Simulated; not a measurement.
ThS: several calculations on one system

**1. Relaxation**

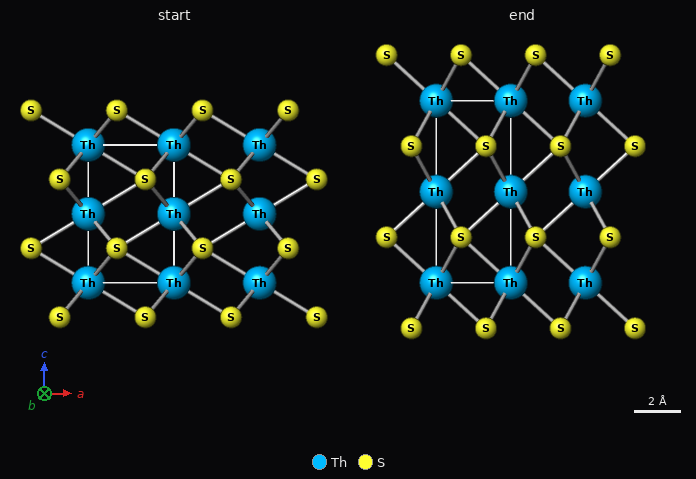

The structure of a crystal of ThS (built on the NiAs type) (coarse preliminary run) before (left) and after (right) a relaxation, at one scale.

Style: ball-and-stick. Shown: the cell of the calculation, repeated 2 × 1 × 1 with one cell outlined, along the b axis.

The calculation used DFT LDA, scalar-relativistic, plane waves, PAW. (plane-wave cutoff 420 eV; k-point mesh 6 × 6 × 4; occupations gaussian; smearing width 0.05 eV; no spin polarisation; cell relaxed at fixed volume; force threshold 0.04 eV/Å; at most 40 steps)

> Summarise the run.

No atom moves by more than 0.005 Å relative to the cell. The drawn cell changes at constant volume: a = b 4.366 → 3.798 Å (−13.0 %), c 6.085 → 8.039 Å (+32.1 %). Near-neighbour distances that change, for instance: Th–Th 3.042 → 4.020 Å, S–Th 2.944 → 2.975 Å. Bond angles that change, for instance: Th–S–Th 62.2° → 85.0°, S–Th–S 95.7° → 79.4°, Th–S–Th 95.7° → 79.4°. The space group stays P6_3/mmc (No. 194). After 9 accepted moves (11 points after the start) the energy has fallen by 1.234 eV per cell of the calculation. All forces vanish by symmetry, so only the cell relaxes. Pressure: −3.79 GPa at the start and −10.31 GPa at the end. At 2 points the geometry stayed and the basis and grid were re-selected for the new cell (energy shift of 0.107 eV per cell of the calculation at most each time).

**2. Relaxation**

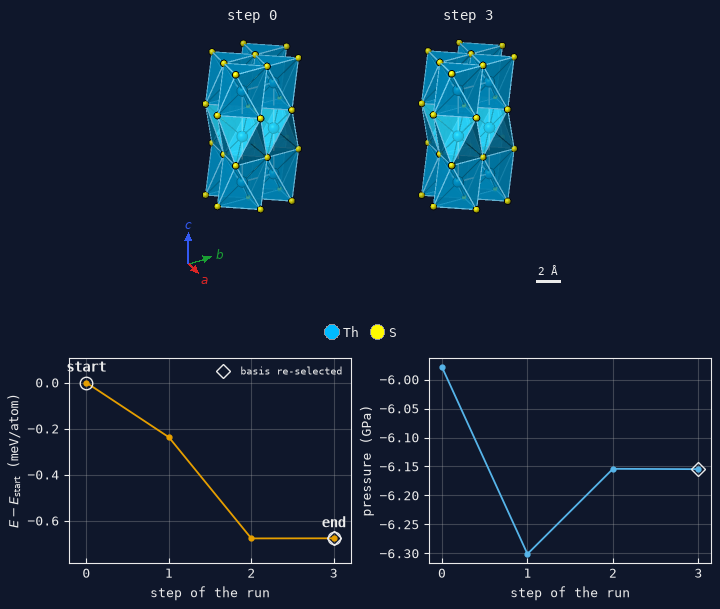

First and last geometry of a relaxation of crystalline ThS (built on the NiAs type) (coarse preliminary run), with the history of the run. A polyhedral model of the cell of the calculation, seen slightly off an axis.

Case: volume 23.853 Å^3/atom.

Theory: DFT LDA, scalar-relativistic, plane waves, PAW.

Input
```yaml
crystal:
  lattice:
    - [3.7337650854, 0.0, 0.0]
    - [-1.8668825427, 3.2335354158, 0.0]
    - [0.0, 0.0, 7.902857725]
  atoms:
    - { symbol: Th, position: [0.0, 0.0, 0.0] }
    - { symbol: Th, position: [0.0, 0.0, 0.5] }
    - { symbol: S, position: [0.3333333333, 0.6666666667, 0.25] }
    - { symbol: S, position: [0.6666666667, 0.3333333333, 0.75] }
basis:
  ecutwfc: 420
  ecutrho_ratio: 4
kpoints:
  mp_grid: { grid: [6, 6, 4] }
hamiltonian:
  xc: lda
scf:
  occupations: { method: gaussian, width: 0.05 }
output:
  forces: true
  stress: true
  eigenvalues: true
relax:
  f_tol: 0.04
  max_steps: 40
  cell: { stress_tol: 0.4, fix: [volume] }
```

Question: Did the run converge, and what did it change?

Answer: It converged. Over 2 accepted moves (3 points after the start) the energy falls by 0.7 meV per atom. All forces vanish by symmetry, so only the cell relaxes. The pressure goes from −5.98 to −6.15 GPa. The SCF was repeated once at an unchanged geometry on a basis and grid sized afresh for the cell, which shifted the energy by less than 0.05 meV per atom at most. The atoms keep their places relative to the cell (all moves are under 0.005 Å). The drawn cell changes at constant volume: a = b 3.734 → 3.719 Å (−0.4 %), c 7.903 → 7.965 Å (+0.8 %). Among the contacts that change: Th1–S3 2.924 → 2.928 Å. The space group stays P6_3/mmc (No. 194).

**3. A change**

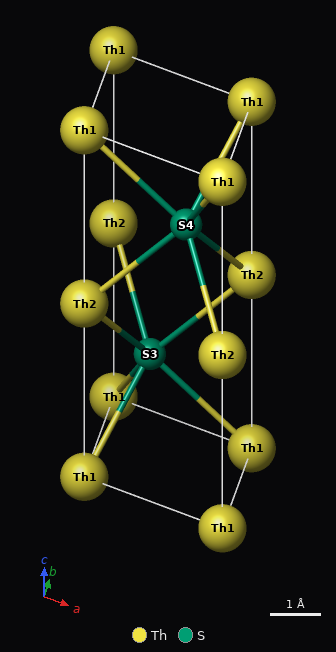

This is a crystal of ThS (built on the NiAs type). Style: ball-and-stick. Shown: the cell of the calculation, from a free direction.

Method: DFT LDA, scalar-relativistic, plane waves, PAW. (plane-wave cutoff 420 eV; k-point mesh 10 × 10 × 4; occupations gaussian; smearing width 0.05 eV; no spin polarisation)

The variant: The cell is strained by −1.9 % along a and +0.1 % across it (volume −1.8 %), the atoms keeping their fractional coordinates. No relaxation follows.

Input
```yaml
crystal:
  lattice:
    - [3.5567000166, 0.0, 0.0]
    - [-1.7783500083, 3.1430536408, 0.0]
    - [0.0, 0.0, 7.8921096388]
  atoms:
    - { symbol: Th, position: [0.0, 0.0, 0.0] }
    - { symbol: Th, position: [0.0, 0.0, 0.5] }
    - { symbol: S, position: [0.3333333333, 0.6666666667, 0.25] }
    - { symbol: S, position: [0.6666666667, 0.3333333333, 0.75] }
basis:
  ecutwfc: 420
  ecutrho_ratio: 4
kpoints:
  mp_grid: { grid: [10, 10, 4] }
hamiltonian:
  xc: lda
scf:
  occupations: { method: gaussian, width: 0.05 }
output:
  forces: true
  stress: true
  eigenvalues: true
```

**What does the calculation give for the changed structure?**

Some distances before and after: S–Th 2.877 → 2.855 to 2.878 Å. The space group (tolerance 0.01 Å) goes from P6_3/mmc (No. 194) to Cmcm (No. 63). The energy rises by 5.5 meV per atom. Pressure: 0.2 GPa before, 2.3 GPa after. The principal stresses (compression positive) are 4.0 GPa along a, 1.9 GPa along c, 1.0 GPa along [1 2 0]. The largest forces, 0.11 eV/Å, act on S3 and S4; on S3 it points along [−1 −2 0].

The changed structure in the same view:

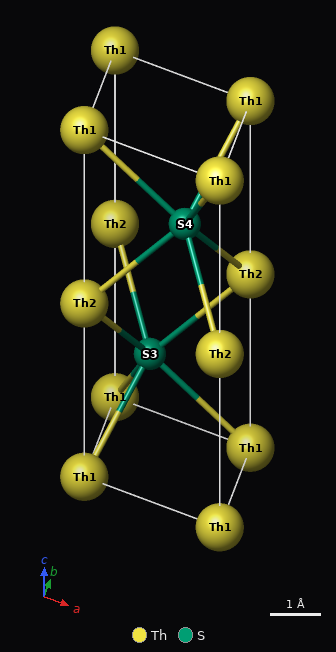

Wall times with 4 atoms in the input: LDA fixed-volume relaxation (3 runs), 5.6 to 24 s each; LDA single point, 6.9 s. They ran on 4 threads of Arm Neoverse N1. Launch command: `dft run input.yaml --threads 4 --pin off --max-ram 4096MiB --backend cpu --events-out ev --progress --plain --runs-dir out`. The times give a sense of scale, and aren't a controlled comparison. The hosts were shared, and the program was a development build.
